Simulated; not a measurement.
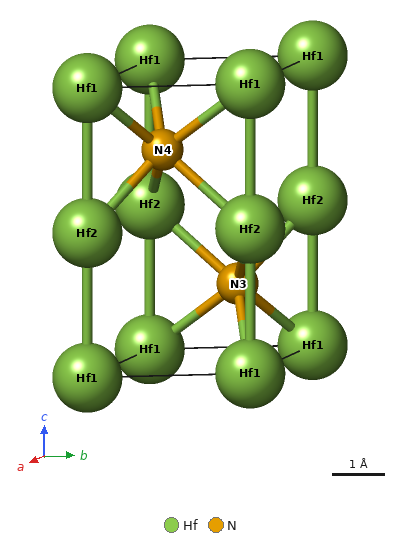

**Figure 1.** The input geometry (ball-and-stick view of the cell of the calculation, seen slightly off an axis; atoms are numbered from 1 in the order of the input). Near neighbours in the crystal (not all of them lie inside the picture): Hf has 2 Hf at 2.84 Å and 6 N at 2.32 Å; N has 6 Hf at 2.32 Å.

Geometry relaxation, with input and output: HfN

System: HfN (P6₃/mmc, 4 atoms in the cell).
Method: DFT PBEsol, scalar-relativistic, plane waves, PAW, no spin polarisation.

The structure was built on a prototype by a generator; it need not be a known phase. It belongs to a series of runs on one base structure; here: volume × 1.040. Figures and captions count atoms from 1; the log counts them from 0 in places.

## The program's output
```
Engine: dft, aarch64-unknown-linux-gnu
Pseudopotentials: kind: paw
Pseudopotential: Hf, paw, valence charge 26, recommended cutoff 420 eV (normal), Hf.paw
Pseudopotential: N, paw, valence charge 5, recommended cutoff 420 eV (normal), N.paw
Functional definition: PBEsol
  exchange = pbesol_x
  correlation = pbesol_c
Crystal: 4 atoms, lattice volume = 49.347 Å³
Basis set: ecut = 420 eV, 943 PW (Γ), exchange–correlation on 48×48×80 points (8 copies of the dense FFT grid, shifted against one another)
Bands: 38, of which v1, the nominal top of the filled ones, is band 31 counted from 1 (30 counted from 0)
Symmetry: 24 space group operations
Space group: P63/mmc (ITA 194), of the structure as read, at distance tolerance 3.7e-5 Å
k-points: 70 of 800
Non-local potential: Hf, projectors of the file, l = 0: 3, l = 1: 2, l = 2: 2, l = 3: 3
Non-local potential: N, projectors of the file, l = 0: 2, l = 1: 2, l = 2: 1
PAW form: soft (Blöchl's): semilocal exchange-correlation on the pseudo side does not see the compensation charge
PAW frozen core: Hf, regenerated for the run's functional, and the local potential with it (the file was generated under x = pbe(κ = 0.804, μ = 0.2195149727645171), c = pbe(β = 0.06672455060314922))
PAW frozen core: N, regenerated for the run's functional, and the local potential with it (the file was generated under x = pbe(κ = 0.804, μ = 0.2195149727645171), c = pbe(β = 0.06672455060314922))
PAW one-centre angular grid: Hf, 590 points (default); XC on 64 Gauss nodes
PAW one-centre angular grid: N, 110 points (default); XC on 64 Gauss nodes
Initial density: superposition of atomic densities (neutral atoms: chi_scale 0, normalization atom), corrected by the library's trained network
Initial wavefunctions: pseudopotential atomic-orbital guess
Functional: x = pbesol(κ = 0.804, μ = 0.12345679012345678), c = pbesol(β = 0.046)
SCF iter   1: F=—  HF=-31958.978768 eV  |F-HF|=—  |Δ(HF+E_count)|=         —  Δρ=1.04e-2  dr2=4.98e-2  ethr=1.77e-3  ⟨swp⟩=4.9  Hψ=8423  notcnv=0  defer=9
preconditioner: auto → Kerker (q_TF=auto, 2.834 Å⁻¹)  [metal: Δε(μ)=0.017 eV  Ē_g=17.855 eV  σ=0.050 eV  W_gap=0.19  n_scr=22 (ndim 8)  ℏωp=40.3 eV  f_vac=0.000  D(μ)=2.44/eV (n_scr^D=22)]
SCF iter   2: F=—  HF=-31958.967173 eV  |F-HF|=—  |Δ(HF+E_count)|=   1.16e-2  Δρ=2.57e-3  dr2=2.04e-3  ethr=8.04e-5  ⟨swp⟩=2.0  Hψ=4141  notcnv=0  defer=116
SCF iter   3: F=—  HF=-31958.966900 eV  |F-HF|=—  |Δ(HF+E_count)|=   2.73e-4  Δρ=1.08e-3  dr2=2.32e-4  ethr=3.29e-6  ⟨swp⟩=2.0  Hψ=4048  notcnv=0  defer=116
SCF iter   4: F=—  HF=-31958.966898 eV  |F-HF|=—  |Δ(HF+E_count)|=   2.41e-6  Δρ=4.55e-4  dr2=5.76e-5  ethr=3.75e-7  ⟨swp⟩=2.4  Hψ=4696  notcnv=0  defer=116
SCF iter   5: F=—  HF=-31958.966911 eV  |F-HF|=—  |Δ(HF+E_count)|=   1.38e-5  Δρ=9.75e-5  dr2=3.02e-6  ethr=9.29e-8  ⟨swp⟩=2.0  Hψ=4521  notcnv=0  defer=116
SCF iter   6: F=—  HF=-31958.966913 eV  |F-HF|=—  |Δ(HF+E_count)|=   1.37e-6  Δρ=2.94e-5  dr2=2.81e-7  ethr=4.87e-9  ⟨swp⟩=2.0  Hψ=4702  notcnv=0  defer=116
SCF iter   7: F=-31958.966912 eV  HF=-31958.966912 eV  |F-HF|=1.21e-9  |Δ(HF+E_count)|=   2.16e-7  Δρ=6.02e-6  dr2=1.67e-8  ethr=1.61e-10  ⟨swp⟩=9.4  Hψ=12216  notcnv=0
SCF 1 converged in 7 iterations: F = -31958.966912 eV  dr2 = 1.67e-8
  greatest PAW one-centre occupation: 0.998 electrons in one spin orbital (limit 2), on the Hf atom at site 0 (counted from 0), in its partial waves of l = 3
relax step   1: F+E_penalty+E_count = -31958.96691249 eV  Δ(F+E_penalty+E_count) = +0.000e0 eV  max|allowed force component| = 1.989e-16 eV/Å  Δτ_max = 0.0000 Å  P = -9.377 GPa  Ω = 49.347 Å³  fix = [volume]  reactions: volume -9.377 GPa  (7 SCF iters, dr2 threshold 1.00e-7 eV, accepted)
Initial density: handed on by an earlier stage of this run
Initial wavefunctions: those handed on with the density
iter 1 solved again at ethr=8.86e-7 eV; its pass at ethr=3.10e-3 eV (dr2=5.50e-4 eV) is discarded
SCF iter   1: F=—  HF=-31958.966581 eV  |F-HF|=—  |Δ(HF+E_count)|=         —  Δρ=1.05e-3  dr2=5.94e-4  ethr=8.86e-7  ⟨swp⟩=2.2  Hψ=12579  notcnv=0
preconditioner: auto → Kerker (q_TF=auto, 2.834 Å⁻¹)  [metal: Δε(μ)=0.049 eV  Ē_g=17.878 eV  σ=0.050 eV  W_gap=0.49  n_scr=22 (ndim 8)  ℏωp=40.3 eV  f_vac=0.000  D(μ)=1.92/eV (n_scr^D=22)]
SCF iter   2: F=—  HF=-31958.966455 eV  |F-HF|=—  |Δ(HF+E_count)|=   1.26e-4  Δρ=6.57e-4  dr2=2.59e-4  ethr=8.86e-7  ⟨swp⟩=1.0  Hψ=2660  notcnv=0
SCF iter   3: F=—  HF=-31958.966381 eV  |F-HF|=—  |Δ(HF+E_count)|=   7.38e-5  Δρ=9.15e-5  dr2=3.27e-6  ethr=4.17e-7  ⟨swp⟩=2.0  Hψ=4620  notcnv=0
SCF iter   4: F=—  HF=-31958.966381 eV  |F-HF|=—  |Δ(HF+E_count)|=   3.61e-7  Δρ=3.85e-5  dr2=4.40e-7  ethr=6.45e-10  ⟨swp⟩=6.2  Hψ=12375  notcnv=0
SCF iter   5: F=-31958.966381 eV  HF=-31958.966381 eV  |F-HF|=1.45e-7  |Δ(HF+E_count)|=   8.49e-8  Δρ=1.14e-5  dr2=4.55e-8  ethr=6.45e-10  ⟨swp⟩=4.7  Hψ=9691  notcnv=0
SCF 2 converged in 5 iterations: F = -31958.966381 eV  dr2 = 4.55e-8
  greatest PAW one-centre occupation: 0.998 electrons in one spin orbital (limit 2), on the Hf atom at site 1 (counted from 0), in its partial waves of l = 3
relax step   2: F+E_penalty+E_count = -31958.96638068 eV  Δ(F+E_penalty+E_count) = +5.318e-4 eV  max|allowed force component| = 1.388e-16 eV/Å  Δτ_max = 0.0000 Å  P = -9.199 GPa  Ω = 49.347 Å³  energy of the carried Pulay correction = -5.027e-5 eV  fix = [volume]  (5 SCF iters, dr2 threshold 4.00e-7 eV, rejected (line search))
iter 1 solved again at ethr=3.92e-7 eV; its pass at ethr=3.10e-3 eV (dr2=2.43e-4 eV) is discarded
SCF iter   1: F=—  HF=-31958.967155 eV  |F-HF|=—  |Δ(HF+E_count)|=         —  Δρ=6.91e-4  dr2=2.56e-4  ethr=3.92e-7  ⟨swp⟩=2.2  Hψ=12284  notcnv=0
preconditioner: auto → Kerker (q_TF=auto, 2.834 Å⁻¹)  [metal: Δε(μ)=0.033 eV  Ē_g=17.875 eV  σ=0.050 eV  W_gap=0.35  n_scr=22 (ndim 8)  ℏωp=40.3 eV  f_vac=0.000  D(μ)=2.29/eV (n_scr^D=22)]
SCF iter   2: F=—  HF=-31958.967105 eV  |F-HF|=—  |Δ(HF+E_count)|=   5.04e-5  Δρ=4.32e-4  dr2=1.11e-4  ethr=3.92e-7  ⟨swp⟩=1.0  Hψ=2660  notcnv=0
SCF iter   3: F=—  HF=-31958.967060 eV  |F-HF|=—  |Δ(HF+E_count)|=   4.47e-5  Δρ=6.83e-5  dr2=2.04e-6  ethr=1.79e-7  ⟨swp⟩=2.1  Hψ=4514  notcnv=0
SCF iter   4: F=—  HF=-31958.967089 eV  |F-HF|=—  |Δ(HF+E_count)|=   2.83e-5  Δρ=3.79e-5  dr2=4.50e-7  ethr=3.29e-9  ⟨swp⟩=2.0  Hψ=4684  notcnv=0
SCF iter   5: F=—  HF=-31958.967088 eV  |F-HF|=—  |Δ(HF+E_count)|=   1.66e-7  Δρ=1.73e-5  dr2=9.52e-8  ethr=7.26e-10  ⟨swp⟩=2.0  Hψ=4691  notcnv=0
SCF iter   6: F=—  HF=-31958.967088 eV  |F-HF|=—  |Δ(HF+E_count)|=   8.92e-9  Δρ=4.31e-6  dr2=5.68e-9  ethr=1.54e-10  ⟨swp⟩=2.0  Hψ=4015  notcnv=0
SCF iter   7: F=—  HF=-31958.967088 eV  |F-HF|=—  |Δ(HF+E_count)|=  5.60e-10  Δρ=9.43e-7  dr2=2.62e-10  ethr=9.17e-12  ⟨swp⟩=2.2  Hψ=4686  notcnv=0
SCF iter   8: F=-31958.967088 eV  HF=-31958.967088 eV  |F-HF|=0.00e0  |Δ(HF+E_count)|=  7.28e-11  Δρ=1.75e-7  dr2=8.29e-12  ethr=1.00e-12  ⟨swp⟩=4.3  Hψ=9477  notcnv=0
SCF 3 converged in 8 iterations: F = -31958.967088 eV  dr2 = 8.29e-12
relax step   3: F+E_penalty+E_count = -31958.96708838 eV  Δ(F+E_penalty+E_count) = -1.759e-4 eV  max|allowed force component| = 3.331e-16 eV/Å  Δτ_max = 0.0000 Å  P = -9.317 GPa  Ω = 49.347 Å³  energy of the carried Pulay correction = -1.727e-5 eV  fix = [volume]  reactions: volume -9.317 GPa  (8 SCF iters, accepted)
Initial wavefunctions: pseudopotential atomic-orbital guess (no wavefunctions were taken with the density)
iter 1 solved again at ethr=8.78e-9 eV; its pass at ethr=3.10e-3 eV (dr2=5.44e-6 eV) is discarded
SCF iter   1: F=—  HF=-31958.967028 eV  |F-HF|=—  |Δ(HF+E_count)|=         —  Δρ=8.66e-6  dr2=3.29e-9  ethr=8.78e-9  ⟨swp⟩=4.0  Hψ=17104  notcnv=0
preconditioner: auto → Kerker (q_TF=auto, 2.834 Å⁻¹)  [metal: Δε(μ)=0.035 eV  Ē_g=17.876 eV  σ=0.050 eV  W_gap=0.36  n_scr=22 (ndim 8)  ℏωp=40.3 eV  f_vac=0.000  D(μ)=2.27/eV (n_scr^D=22)]
SCF iter   2: F=—  HF=-31958.967059 eV  |F-HF|=—  |Δ(HF+E_count)|=   3.12e-5  Δρ=4.82e-6  dr2=1.15e-9  ethr=5.31e-12  ⟨swp⟩=2.9  Hψ=5669  notcnv=0
SCF iter   3: F=—  HF=-31958.967059 eV  |F-HF|=—  |Δ(HF+E_count)|=   3.68e-9  Δρ=1.28e-6  dr2=1.46e-10  ethr=1.00e-12  ⟨swp⟩=4.6  Hψ=12917  notcnv=0
SCF iter   4: F=-31958.967059 eV  HF=-31958.967059 eV  |F-HF|=1.09e-11  |Δ(HF+E_count)|=  1.09e-10  Δρ=1.59e-7  dr2=9.25e-12  ethr=1.00e-12  ⟨swp⟩=4.9  Hψ=9906  notcnv=0
SCF 4 converged in 4 iterations: F = -31958.967059 eV  dr2 = 9.25e-12
relax step   4: F+E_penalty+E_count = -31958.96705890 eV  Δ(F+E_penalty+E_count) = +2.948e-5 eV  max|allowed force component| = 3.469e-16 eV/Å  Δτ_max = 0.0000 Å  P = -9.316 GPa  Ω = 49.347 Å³  fix = [volume]  reactions: volume -9.316 GPa  stress off target by 1.95e-2 GPa on what of the cell is left free  SCF on the basis re-selected at this cell (its energy is not comparable with the rows above)  (4 SCF iters)
```

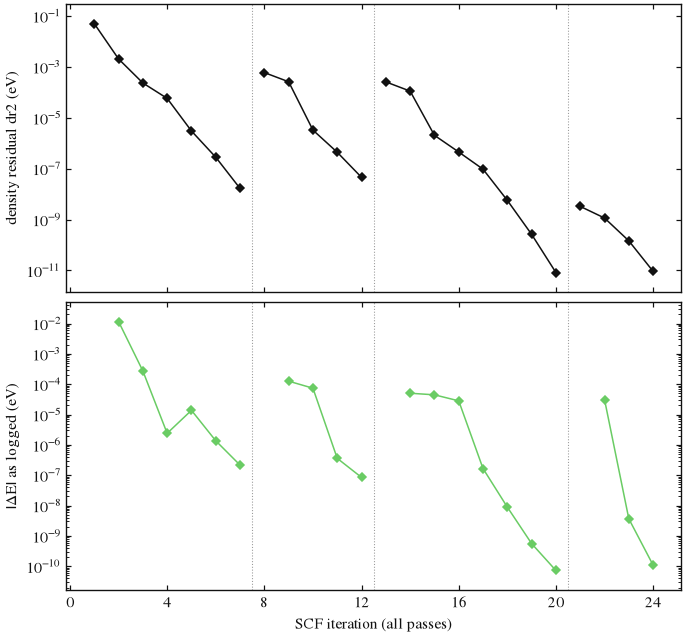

**Figure 2.** Convergence of the self-consistent field: density residual dr2 and size of the energy change against the SCF iteration. The dotted lines part the SCF passes of the relaxation: geometry steps, rejected trials and re-solves on a re-selected basis. The passes take 7, 5, 8 and 4 iterations.

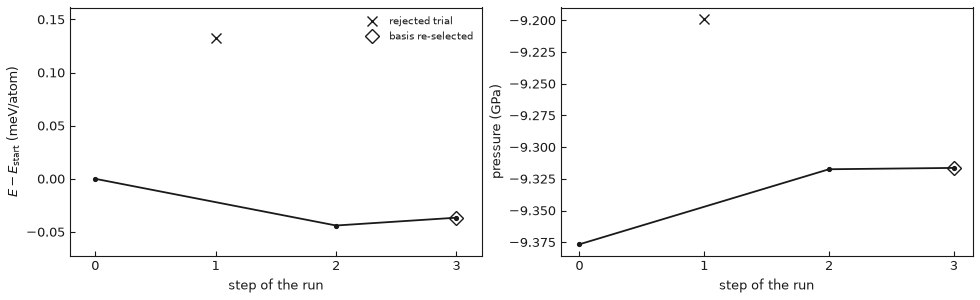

**Figure 3.** Progress of the relaxation, step by step (the first geometry is step 0 here and step 1 in the log). The atoms keep their places relative to the cell (all moves are under 0.005 Å). Among the contacts that change: Hf1–Hf2 2.840 → 2.835 Å. The space group stays P6_3/mmc (No. 194). Over 2 geometry steps the energy falls by next to nothing (0.0 meV per atom). All forces vanish by symmetry, so only the cell relaxes. The pressure goes from −9.38 to −9.32 GPa. The line search rejected the trial step at point 1 (counted from 0) and went back. A last SCF at the same geometry on a re-selected plane-wave basis shifts the energy by +0.0 meV per atom. (Atoms are counted from 1 in the order of the input.)

```
basis re-selected at this cell: Δ(F+E_penalty+E_count) = +2.948e-5 eV, ΔP = +0.001 GPa vs the last step (what re-selecting the basis moved, of the pressure what is left beyond the Pulay correction that the steps carried, after the strain that the cell walked since its last selection, with what the two solves' SCF thresholds leave and, on support functions, any second-order correction that the steps lacked; it is no measure of the basis error at this ecutwfc). This SCF's stress stands 1.95e-2 GPa from its target on what of the cell is left free (relax.cell.stress_tol is 1.00e-1 GPa) and its largest allowed force component is 3.47e-16 eV/Å (relax.f_tol is 1.00e-2 eV/Å): within both
SCF converged after 4 iterations
Free energy (F): -31958.967059 eV
Harris-Foulkes:  -31958.967059 eV  (|F-HF|=1.09e-11)
Internal energy: -31958.964219 eV  (E = F + TS)
E sigma→0 (E₀):  -31958.965639 eV
Entropy (-TS):   -0.002840 eV (-0.710 meV/atom)
Fermi energy:    21.688202 eV
--- Per-component energies (eV) ---
  E_band       = 251.693162
  E_kinetic    = 1108.380857
  E_local      = -10012.808009  (includes V_loc(G=0)·N_el)
  E_nonlocal   = -2386.165579
  E_hartree    = 4712.330940
  E_xc         = -715.678112
  E_vxc        = -685.909044  (∫ρ·V_xc dr)
  E_paw        = -13858.210595  (= ΣΔE_a)
  E_vpaw       = 2803.532960  (= ΣTr[D̂ρ^β])
  E_aug_tail   = 0.000178  (compensation charges beyond the density's cutoff)
  E_ewald      = -10809.372280
  E_core_change = 2.558381  (= ΣΔE_core)
  E_smearing   = -0.002840  (= −TS)
  E_closure    = -0.000000  (closes the sum)
  Σ components = -31958.967059   (vs F -31958.967059, Δ=0.00e0)
--- Forces (eV/Å), atoms counted from 1 ---
  atom   1  Hf    -0.00000000    -0.00000000    -0.00000000
  atom   2  Hf    -0.00000000     0.00000000     0.00000000
  atom   3  N      0.00000000    -0.00000000     0.00000000
  atom   4  N     -0.00000000     0.00000000     0.00000000
  max |Σ_I F_I| component: 1.85e-17 eV/Å
--- Stress (GPa, compression-positive) ---
       -9.306633      -0.000000       0.000000
       -0.000000      -9.306633       0.000000
        0.000000       0.000000      -9.335937
  P = ⅓ Tr σ = -9.3164 GPa (-93.164 kbar)
--- Band table (eV; the first three rows and the last of 70) ---
  k-point 0: bands = ["-40.7934", "-40.7078", "-10.1984", "-9.3015", "-9.3015", "-9.1681", "-9.1681", "-8.8824", "5.0794", "7.1780", "9.2323", "9.2760", "9.2824", "9.2824", "9.3442", "9.3442", "9.3464", "9.3477", "9.3544", "9.3544", "9.4197", "9.4356", "9.4356", "9.4631", "13.5328", "16.7231", "16.7231", "18.9143", "18.9364", "19.4977", "19.4977", "22.4963", "22.4963", "22.5408", "22.5408", "23.5228", "26.5437", "26.6255"]
  k-point 1: bands = ["-40.7901", "-40.7111", "-10.1529", "-9.2965", "-9.2965", "-9.1733", "-9.1733", "-8.9380", "5.1539", "7.0881", "9.2331", "9.2763", "9.2848", "9.2848", "9.3419", "9.3419", "9.3465", "9.3476", "9.3570", "9.3570", "9.4145", "9.4320", "9.4320", "9.4412", "13.7014", "16.7918", "16.7918", "18.1930", "19.2903", "19.2903", "19.6199", "22.5728", "22.5728", "22.7553", "22.7553", "23.7541", "25.9912", "26.8292"]
  k-point 2: bands = ["-40.7809", "-40.7204", "-10.0218", "-9.2822", "-9.2822", "-9.1879", "-9.1879", "-9.0936", "5.3666", "6.8381", "9.2359", "9.2749", "9.2915", "9.2915", "9.3352", "9.3352", "9.3466", "9.3475", "9.3647", "9.3647", "9.3982", "9.4007", "9.4219", "9.4219", "14.1655", "16.9949", "16.9949", "17.3748", "18.8159", "18.8159", "20.4037", "22.7913", "22.7913", "23.2006", "23.2006", "24.3521", "25.0129", "26.4975"]
  k-point 69: bands = ["-40.7022", "-40.7022", "-9.7930", "-9.7930", "-9.6537", "-9.6537", "-9.3958", "-9.3958", "6.8122", "6.8122", "9.2692", "9.2692", "9.3187", "9.3187", "9.3314", "9.3314", "9.3576", "9.3576", "9.3682", "9.3682", "9.4006", "9.4006", "9.4467", "9.4467", "15.5058", "15.5058", "16.3687", "16.3687", "17.0776", "17.0776", "22.3657", "22.3657", "24.3835", "24.3835", "25.4757", "25.4757", "26.8015", "26.8015"]
--- Relaxed structure (3 steps of the walk, 2 accepted, 1 SCFs on fresh bases) ---
  F+E_penalty+E_count = -31958.96705890 eV   max|allowed force component| = 3.469e-16 eV/Å   (the final SCF, on the basis selected at the relaxed cell)
  cell:  # Å, volume = 49.3467 Å³
    - [3.1699217423304615, 2.8888874745868877e-11, 0.0]
    - [-1.5849608711902496, 2.745232756852365, 0.0]
    - [0.0, 0.0, 5.670613267349535]
  atoms:
    - { symbol: Hf, position: [-8.102949361539349e-35, -1.1884082052226175e-36, 5.0201307609981684e-51] }
    - { symbol: Hf, position: [-8.083353483438238e-35, 1.7369043020376327e-36, 0.49999999999999994] }
    - { symbol: N, position: [0.3333333333333333, 0.6666666666666666, 0.24999999999999997] }
    - { symbol: N, position: [0.6666666666666666, 0.3333333333333333, 0.75] }
```

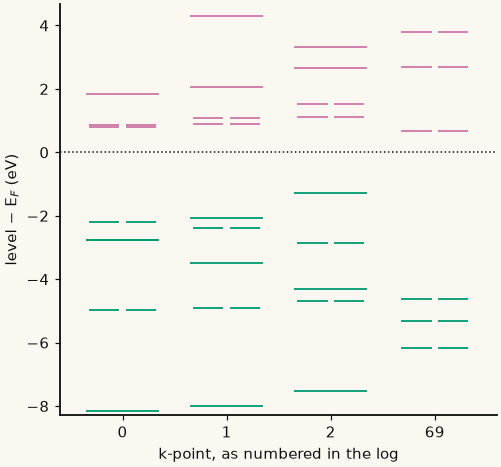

**Figure 4.** Kohn–Sham levels near the Fermi level (dotted) at the few k-points that the log prints; levels within 0.02 eV of each other stand side by side. The system is metallic on the full mesh.

The run was set up as follows.

## The input
```yaml
crystal:
  lattice:
    - [3.1675708979, 0.0, 0.0]
    - [-1.583785449, 2.7431968659, 0.0]
    - [0.0, 0.0, 5.6790333954]
  atoms:
    - { symbol: Hf, position: [0.0, 0.0, 0.0] }
    - { symbol: Hf, position: [0.0, 0.0, 0.5] }
    - { symbol: "N", position: [0.3333333333, 0.6666666667, 0.25] }
    - { symbol: "N", position: [0.6666666667, 0.3333333333, 0.75] }
basis:
  ecutwfc: 420
  ecutrho_ratio: 4
kpoints:
  mp_grid: { grid: [10, 10, 8] }
hamiltonian:
  xc: pbesol
scf:
  occupations: { method: gaussian, width: 0.05 }
output:
  forces: true
  stress: true
  eigenvalues: true
relax:
  f_tol: 0.01
  max_steps: 40
  cell: { stress_tol: 0.1, fix: [volume] }
```

## Summary

- outcome: converged
- space group (tolerance 0.01 Å): P6₃/mmc (194)
- electrons treated: 62
- free energy: −31958.9671 eV
- Fermi energy: 21.688 eV
- gap on the k-point mesh: none (metallic)
- pressure: −9.32 GPa
- final volume: 49.35 Å³
- largest force (length of the vector) at the end: under 0.001 eV/Å
- final cell: a = 3.170 Å, b = 3.170 Å, c = 5.671 Å, α = 90.00°, β = 90.00°, γ = 120.00°
- hardware: 4 threads of an Arm (aarch64) CPU, shared host
- wall time: 13 s (CPU time 47 s)
- peak memory: 0.45 GiB

## Remarks

Spin–orbit coupling is left out, which matters for Hf. The cell is under a tension of 9.3 GPa at this level, so it is not at its volume of zero pressure.
